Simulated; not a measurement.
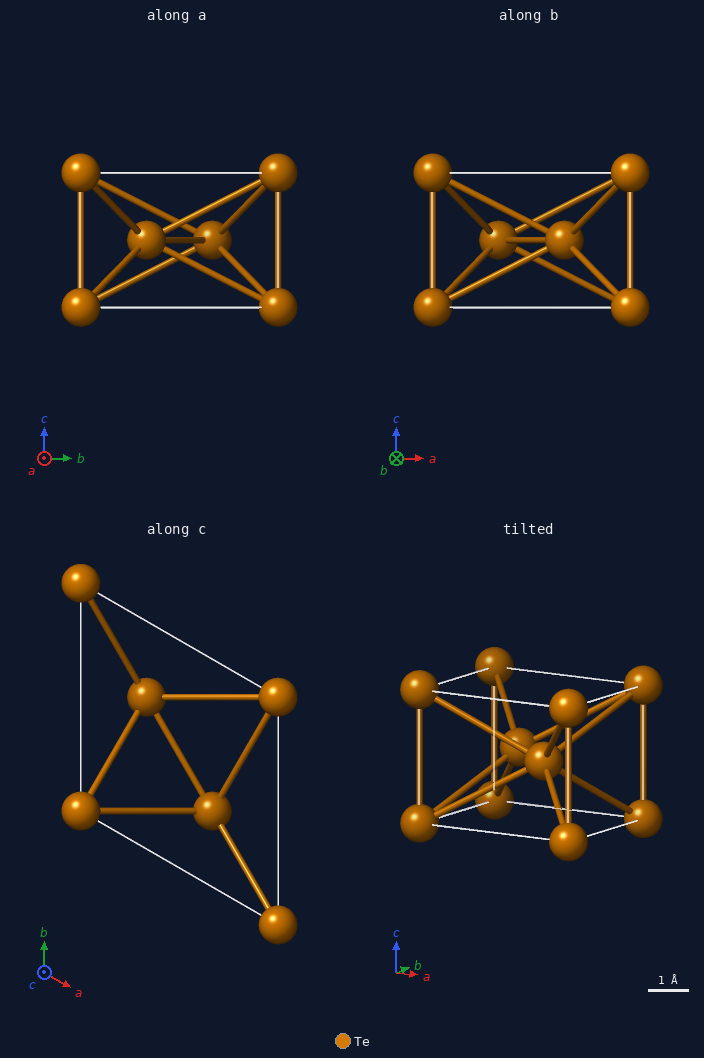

Structure drawing (ball-and-stick), viewed along the a axis, along the b axis, along the c axis and slightly off an axis. One conventional unit cell is outlined, and atoms on its boundary appear in each equivalent place.

Lattice parameters: a = 5.758 Å, b = 5.758 Å, c = 3.400 Å, α = 90.00°, β = 90.00°, γ = 120.00°.

> Write down what is shown as a table of Wyckoff sites.

Space group P6/mmm (No. 191).
```
atom  site       x       y       z
  Te    1a  0.0000  0.0000  0.0000
  Te    2d  0.3333  0.6667  0.5000
```

Provenance: a structure type filled with this element by a generator (whether the element takes this form wasn't checked). Earlier steps of the study may have refined or changed the cell and positions. It was the input of a calculation with the program.

At this level of theory the cell isn't at rest (stretched, at -5 GPa), so its distances can differ from those at equilibrium, the more so the softer the solid.

Timing: the PBE equation of state behind this (3 atoms in its input) took 13 s of wall time on one thread of Intel Xeon Platinum 8259CL (Skylake/Cascade Lake). The host was shared, so the time is rough. The program was a development build.
